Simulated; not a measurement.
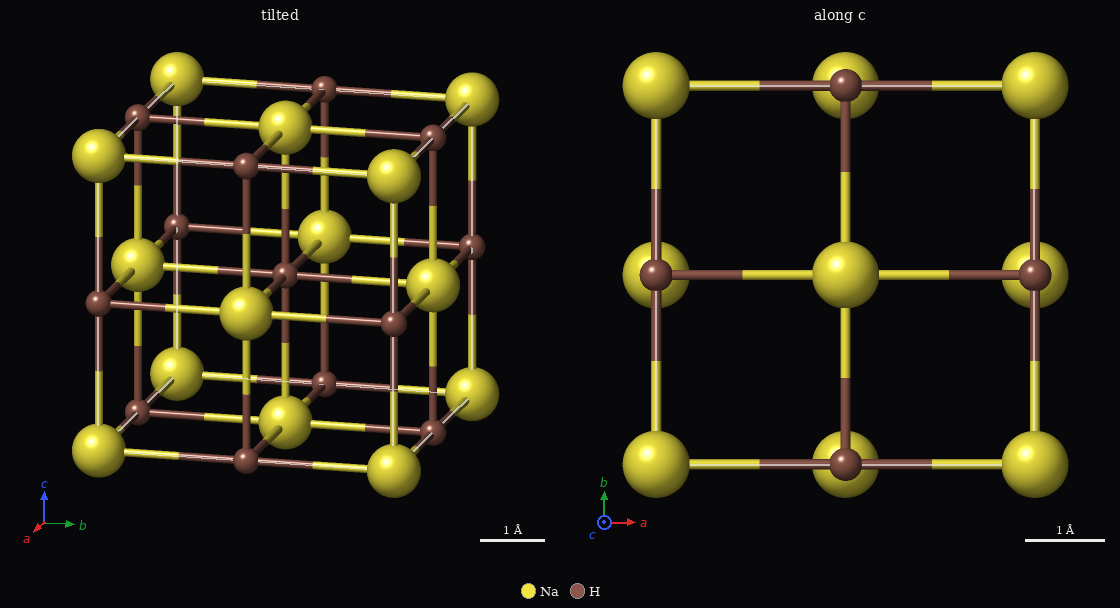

Shown here is a ball-and-stick view of the crystal, taken slightly off an axis and along the c axis. Thin lines show the conventional unit cell, with boundary atoms drawn in all their periodic places.

NaH, rock salt (NaCl type), space group Fm-3m (No. 225), a = 4.795 Å, b = 4.795 Å, c = 4.795 Å, α = 90.00°, β = 90.00°, γ = 90.00°. It goes back to a structure type filled with these elements by a generator (whether the compound takes this form wasn't checked). Earlier steps of the study may have refined or changed the cell and positions. It went into a calculation with the program.

This one geometry was computed with an electronic-structure code (DFT, plane waves, PAW) at three levels of theory: PBE, r2SCAN and HSE06. It was relaxed beforehand with r2SCAN.

### How does the band gap change with the level of theory?

PBE: a gap of 3.80 eV, indirect; r2SCAN: a gap of 4.40 eV, indirect; HSE06: a gap of 4.85 eV, indirect.

### Collect the results in a table.

| level | cutoff (eV) | k-mesh of the run's cell | gap (eV) | pressure (GPa) |
| --- | --- | --- | --- | --- |
| PBE | 420 | 10×10×10 | 3.80 | 0.6 |
| r2SCAN | 500 | 10×10×10 | 4.40 | 0.0 |
| HSE06 | 420 | 6×6×6 | 4.85 | 0.2 |

Gaps are taken on the k-mesh, the band path or extra points of each run.

Wall time of the runs with 2 atoms in the input: PBE single point, 0.63 s; r2SCAN single point, 1.6 s; HSE06 single point, 13 s. They ran on 2 threads of Arm Neoverse V1. The times give a sense of scale, and aren't a controlled comparison. The hosts were shared with other jobs. The program was a development build.
